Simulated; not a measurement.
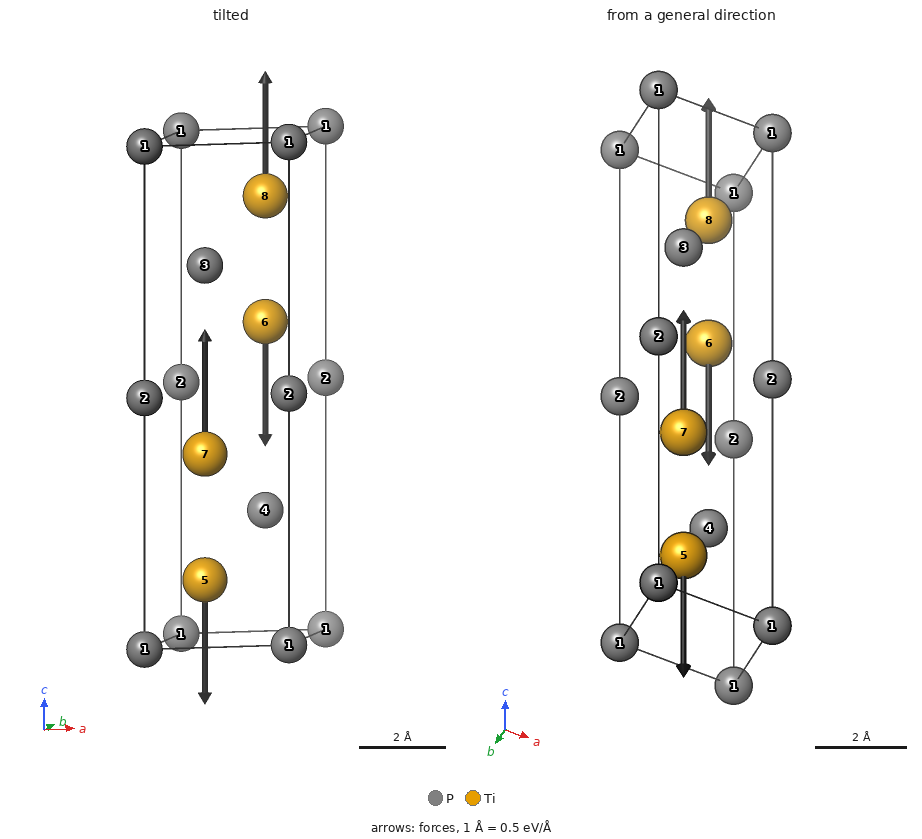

Structure drawing (spheres-only), viewed slightly off an axis and from a general direction. Lines trace the edges of the simulation cell. The arrows are the computed forces on the atoms.

System: TiP. Level of theory: DFT, PAW plane waves, r2SCAN. Settings were E_cut = 500 eV, k-points on an 11×11×3 grid, Fermi-Dirac smearing of 0.1 eV, no spin polarisation.

**Is the structure at rest?**

No. The atoms still feel forces of up to about 1.2 eV/Å, far above a usual threshold of 0.01 to 0.03 eV/Å.

**Where does the largest force act?**

All Ti atoms, about 1.2 eV/Å.

The structure is a generated cell, made by putting these elements into a known structure type (the compound may or may not exist in this form); no relaxation was done. It went into a calculation with the program.

The run behind this (8 atoms in its input) took 3.4 min on one thread (processor not recorded). The program was a development build.
